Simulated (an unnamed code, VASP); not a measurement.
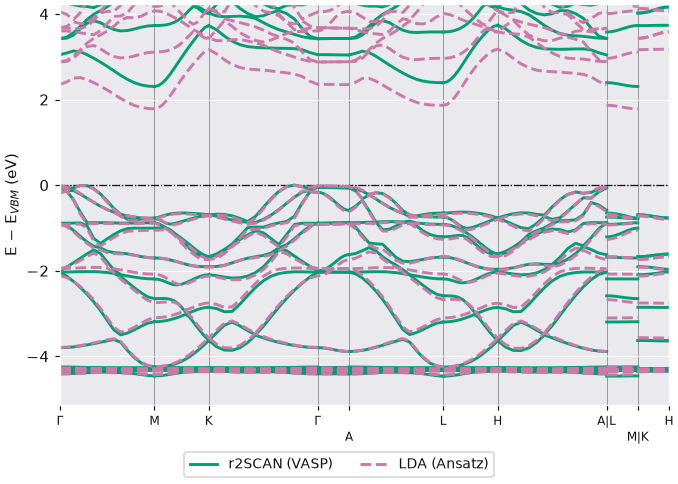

Band structures of Lu2Se3, space group P-3m1, 5 atoms in the cell (a = 4.051 Å, c = 10.605 Å (hexagonal axes)), by two methods on the same cell. Each is counted from its own valence-band top.

### What changes from one method to the other?

r2SCAN (VASP) gives a gap of 2.31 eV along the path and LDA (unnamed code) gives a gap of 1.78 eV along the path.

Settings. r2SCAN (VASP): VASP PAW PBE potentials, release 64 (Lu, Se), no spin polarisation, no spin-orbit coupling, 6×6×3 k mesh, 520 eV cutoff, Fermi-Dirac smearing of 0.05 eV (VASP). LDA (unnamed code): unnamed-code PAW, no spin polarisation, no spin-orbit coupling, 6×6×3 k mesh, 420 eV cutoff, Fermi-Dirac smearing of 0.05 eV (unnamed code).

Bands are joined in order of energy. The two runs differ in program as well. The cell is at −4 GPa in LDA (unnamed code) and −1 GPa in r2SCAN (VASP). Spin-orbit coupling is left out, which matters for Lu and Se. The PAW data sets were made with another functional. LDA, GGA and most meta-GGA functionals understate gaps. Semilocal functionals put the filled 4f levels of Lu too high. The cell was built by a generator and needn't be a form met in nature.

How long it took:

|  | VASP | unnamed code |
| --- | --- | --- |
| wall time | not given | 33 s |
| run on | 1 core | 2 threads |
| processor | Intel Xeon Platinum 8488C (Sapphire Rapids) | Arm Neoverse N1 |
| launch command | `mpirun -np 1 vasp_std > vasp.out` | `dft run input.yaml --threads 2 --pin off --max-ram 5632MiB --backend cpu --events-out ev --progress --plain --runs-dir out` |

Each run was timed once on a host shared with other jobs, which can slow it. A time includes anything else that the run computed. The unnamed code was a development build.
